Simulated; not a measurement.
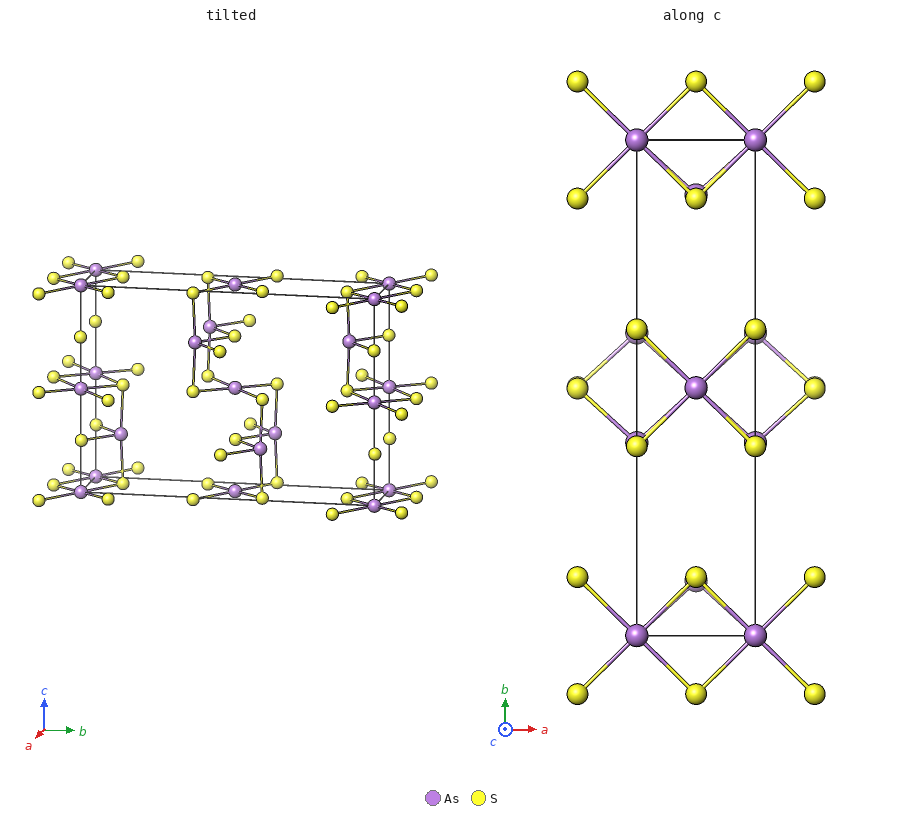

Shown here is a ball-and-stick view of the crystal, taken slightly off an axis and along the c axis. The conventional unit cell is outlined; an atom on or near a face, edge or corner is repeated at each equivalent position. Some atoms of the next cells are drawn as well.

As2S3, space group Cmcm (No. 63), a = 3.569 Å, b = 14.914 Å, c = 10.535 Å, α = 90.00°, β = 90.00°, γ = 90.00°. The cell started as a structure type filled with these elements by a generator (whether the compound takes this form wasn't checked). Earlier steps of the study, as a rule a relaxation of our own, may have changed the cell and positions, so they can lie some per cent off the listed ones. It went into a calculation with the program.

This one geometry was computed with an electronic-structure code (DFT, plane waves, PAW) at three levels of theory: PBEsol, PBE and r2SCAN.

> Which level gives the highest pressure at this volume, and what does that say about its equilibrium volume?

Highest: PBE (0.0 GPa), which points to the largest equilibrium volume. Lowest, with the smallest volume: PBEsol (-2.1 GPa). Levels within 0.5 GPa of each other can't be told apart.

> How does the band gap change with the level of theory?

All levels give a metal, though semilocal functionals underestimate gaps and can close a small one.

> Collect the results in a table.

| level | cutoff (eV) | k-mesh of the run's cell | gap (eV) | pressure (GPa) |
| --- | --- | --- | --- | --- |
| PBEsol | 420 | 12×12×4 | metal | -2.1 |
| PBE | 420 | 12×12×4 | metal | 0.0 |
| r2SCAN | 500 | 12×12×4 | metal | -1.2 |

Gaps are taken on the k-mesh, the band path or extra points of each run.

Wall times with 10 atoms in the input: PBEsol single point, 4.8 min; PBE single point, 4.9 min; r2SCAN single point, 7.8 min. They ran on one thread of AMD EPYC 9R14 (Zen 4). Launch command: `dft run input.yaml --threads 1 --pin off --max-ram 2560MiB --backend cpu --events-out ev --progress --plain --runs-dir out`. This isn't a like-for-like benchmark. The hosts were shared with other jobs. The program was a development build.
